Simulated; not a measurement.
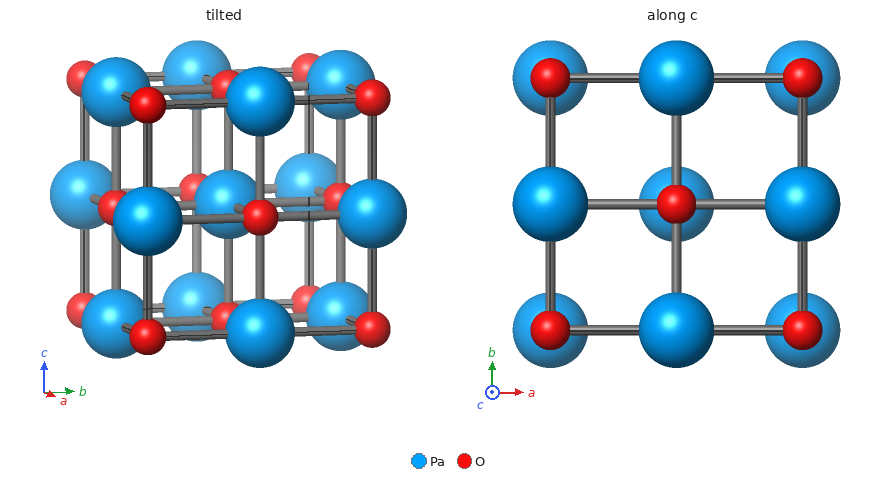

The image is a ball-and-stick drawing of a crystal, viewed slightly off an axis and along the c axis. One conventional unit cell is framed, with atoms on its boundary repeated.

PaO, rock salt (NaCl type), space group Fm-3m (No. 225), a = 4.934 Å, b = 4.934 Å, c = 4.934 Å, α = 90.00°, β = 90.00°, γ = 90.00°. Its origin is a structure type known for this compound. Earlier steps of the study may have refined or changed the cell and positions. The program was used for an electronic-structure calculation on it.

This one geometry was computed with an electronic-structure code (DFT, plane waves, PAW) at five levels of theory: PBE, PBE with spin-orbit coupling, PBEsol, LDA and r2SCAN.

Which level gives the highest pressure at this volume, and what does that say about its equilibrium volume?

Answer. Highest: PBE (-0.1 GPa) and PBE with spin-orbit coupling (0.0 GPa), which points to the largest equilibrium volume. Lowest, with the smallest volume: LDA (-11.3 GPa). Levels within 0.5 GPa of each other can't be told apart.

How does the band gap change with the level of theory?

Answer. All levels give a metal.

Collect the results in a table.

Answer.
| level | cutoff (eV) | k-mesh of the run's cell | gap (eV) | pressure (GPa) |
| --- | --- | --- | --- | --- |
| PBE | 420 | 12×12×12 | metal | -0.1 |
| PBE with spin-orbit coupling | 420 | 12×12×12 | metal | 0.0 |
| PBEsol | 420 | 12×12×12 | metal | -7.5 |
| LDA | 420 | 12×12×12 | metal | -11.3 |
| r2SCAN | 500 | 12×12×12 | metal | -1.8 |

Gaps are taken on the k-mesh, the band path or extra points of each run.

Wall times with 2 atoms in the input: PBE single point, 1.6 s; PBEsol single point, 4.6 s; LDA single point, 5 s; r2SCAN single point, 9.5 s; PBE single point with spin-orbit coupling, 55 s. They ran on 2 threads (processor not recorded). This isn't a like-for-like benchmark. The program was a development build.
